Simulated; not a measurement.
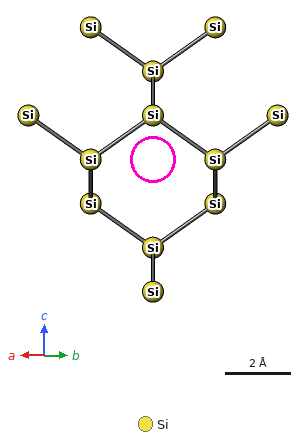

Perfect Si. Style: ball-and-stick. Shown: the atoms within 4.6 Å of one point, in a slice 5.0 Å thick across the line of sight, along [110].

Method: DFT, PBEsol, PAW, plane waves. Set-up: plane-wave cutoff 420 eV; k-point mesh 1 × 1 × 1; mesh shifted by (0.25, 0.25, 0.25); collinear spin. Fermi-Dirac smearing of 0.01 eV. A uniform background neutralises the charged cell. The axes drawn are those of the host's conventional cell.

An extra magnesium atom is put between the host's atoms (an interstitial) at the ringed place, in charge state +1. The supercell has 64 sites, and the atoms are relaxed at the host's cell.

### Predict the relaxed surroundings of the defect.

The Mg atom starts at a place that has, in the undisturbed host, about 10 Si at 2.35 to 2.72 Å around it and ends with 10 Si at 2.50 to 2.76 Å. Of the host's atoms, a silicon atom moves furthest from its site, by 0.17 Å. The cell's net moment is 0.97 μB.

The relaxed defect, seen from the same direction:

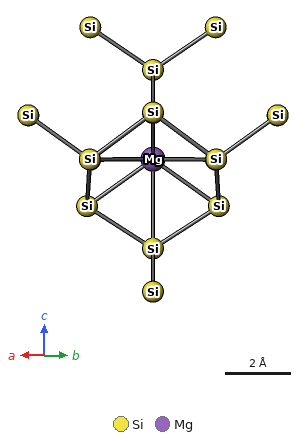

Limits of the set-up: the cell is charged, on a uniform background, and energies carry no finite-size correction.

Run time: the PBEsol relaxation behind this (65 atoms in its input) took 4.4 s on one NVIDIA GB200 GPU, with 8 threads of Arm Neoverse V2. Command: `dft run in.yaml --threads 8 --pin off --max-ram 118750MiB --runs-dir r --events-out ev --progress --plain --backend cuda --devices 0, --max-vram 170GiB`. The machine was shared, so the time is rough. The program was a development build.
